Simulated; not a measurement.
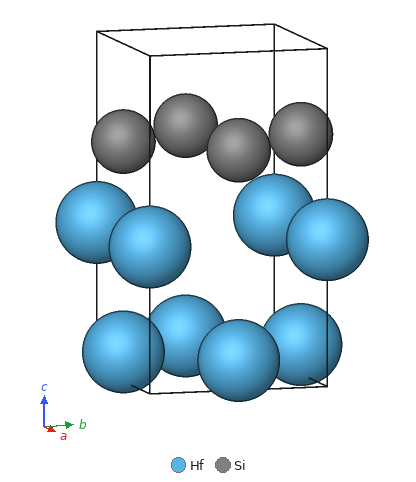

An orthographic spheres-only view of the structure, slightly off an axis. The edges of the simulation cell are marked.

```
CELL_PARAMETERS angstrom
3.90705 0.00000 0.00000
0.00000 3.90705 0.00000
0.00000 0.00000 7.19586
ATOMIC_POSITIONS crystal
Hf 0.00000 0.00000 0.43465
Hf 0.50000 0.00000 0.08795
Hf 0.00000 0.50000 0.08795
Si 0.50000 0.00000 0.71041
Si 0.00000 0.50000 0.71041
```

Level of theory and settings: DFT PBE, scalar-relativistic, plane waves, PAW, a kinetic-energy cutoff of 420 eV, 10×10×6 k-mesh, Gaussian smearing of 0.1 eV, no spin polarisation.

### Predict the Bader charges.

Hf +0.11 to +0.95 e; Si -0.59 e.

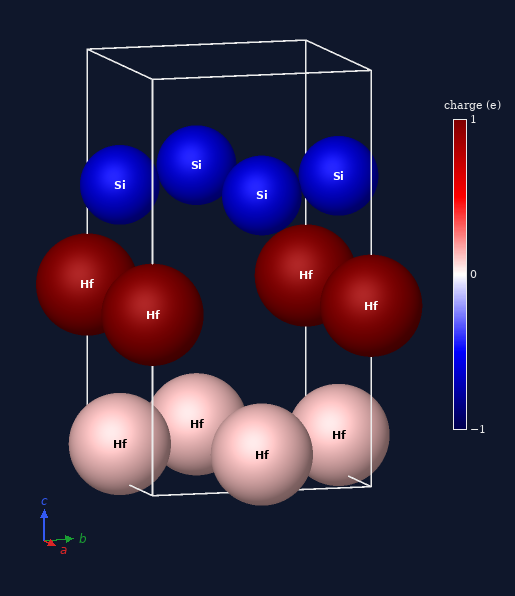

The atoms coloured by those charges.

Provenance: a random cell made by a generator, so it need not be a real form of the compound. Earlier steps of the study may have refined or changed the cell and positions. A calculation with the program used it as input.

Timing: the PBE single point behind this (5 atoms in its input) took 2 min on one thread of Intel Xeon Platinum 8488C (Sapphire Rapids), with a peak memory of 0.8 GiB. The host was shared, and the program was a development build.
